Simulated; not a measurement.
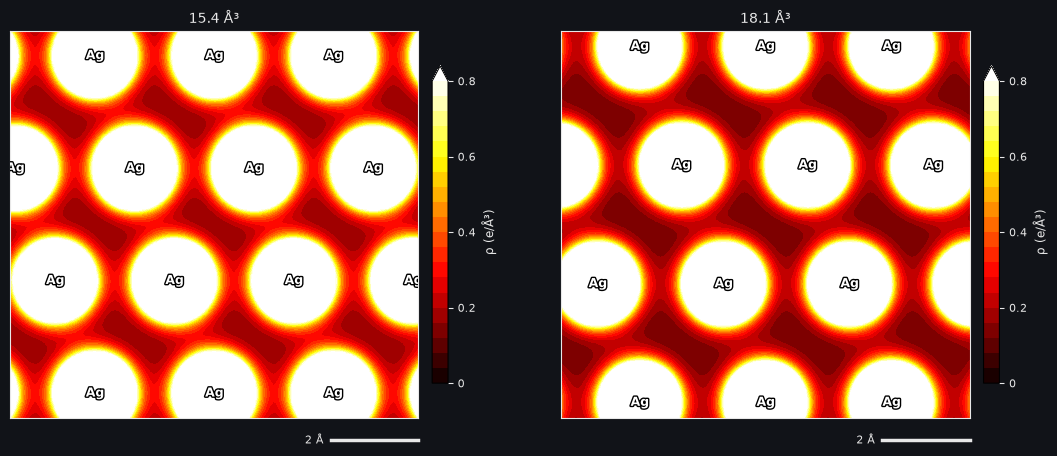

Ag. The valence charge density (pseudo) of cells scaled evenly to different volumes (given per atom above each panel), on the (100) plane of each (indices in the axes of the cell below), at one length scale and on one colour scale.

A generated structure, not necessarily the stable one; computed without spin polarisation.

The calculation used DFT, PBEsol, plane waves (420 eV) with PAW, scalar-relativistic.

The largest cell:

```
Ag
1.0
    -1.65475    1.65475    1.65475
     1.65475   -1.65475    1.65475
     1.65475    1.65475   -1.65475
Ag
1
Direct
  0.00000 0.00000 0.00000
```

| volume (Å³/atom) | Ag–Ag contact in the plane (Å) | ρ at its midpoint (e/Å³) | 
| --- | --- | --- |
| 15.44 | 2.717 | 0.289 | 
| 16.78 | 2.794 | ? | 
| 18.12 | 2.866 | 0.217 | 

What values belong in the row with question marks?

Over the known rows ln ρ falls by 1.92 per Å of Ag–Ag distance (the line through the two), which gives 0.249 e/Å³ at 2.794 Å; the calculation gives 0.249 e/Å³.

Run times: 3 timed runs behind this took 1 to 2.5 s of wall time each, on 2 threads (processor not recorded). The program was a development build.
